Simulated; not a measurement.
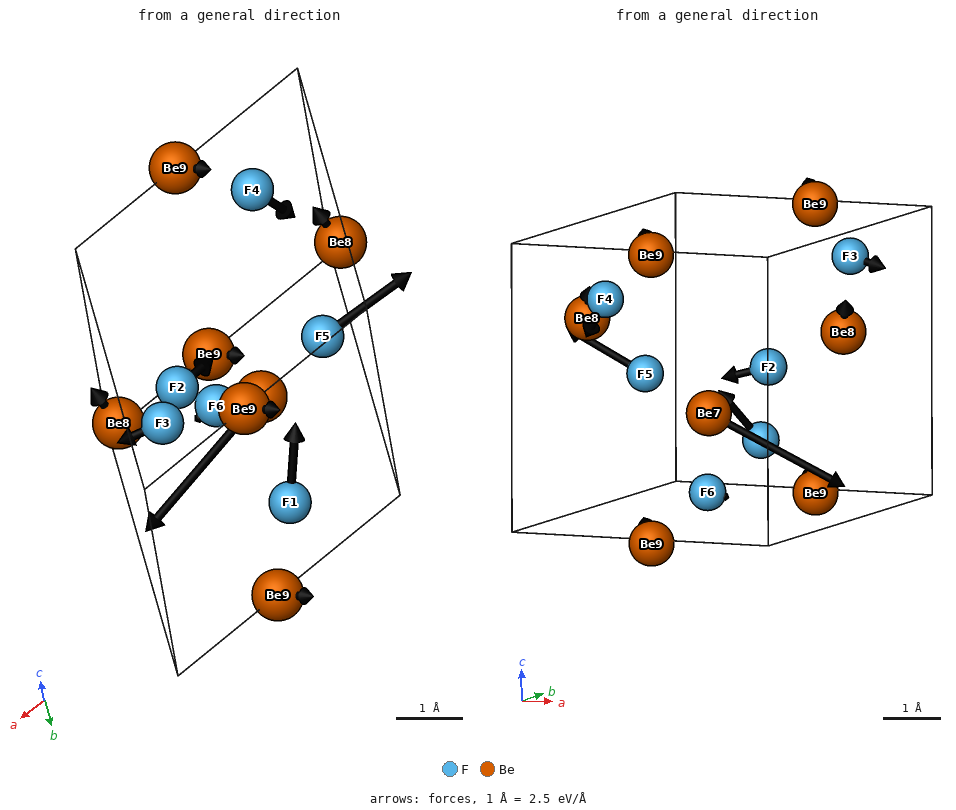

The crystal in a spheres-only representation, seen from two general directions. The edges of the simulation cell are marked. The arrows are the computed forces on the atoms.

System: BeF$_{2}$. Method used: unnamed code, DFT, PAW plane waves, PBE. It ran with an energy cutoff of 420 eV, k-point mesh 5×5×4, Fermi-Dirac smearing of 0.1 eV, no spin polarisation.

> Judging by the arrows, is the geometry relaxed?

No. The atoms still feel forces of up to about 5.9 eV/Å, far above a usual threshold of 0.01 to 0.03 eV/Å.

> Which atom has the biggest force on it?

Be7, about 5.9 eV/Å.

Note that this is a known structure type with the cell strained and the atoms shaken on purpose, and that it hasn't been relaxed. It went into a calculation with the program.

Timing: the run behind this (9 atoms in its input) needed 45 s of wall time on 2 threads (processor not recorded). The program was a development build.
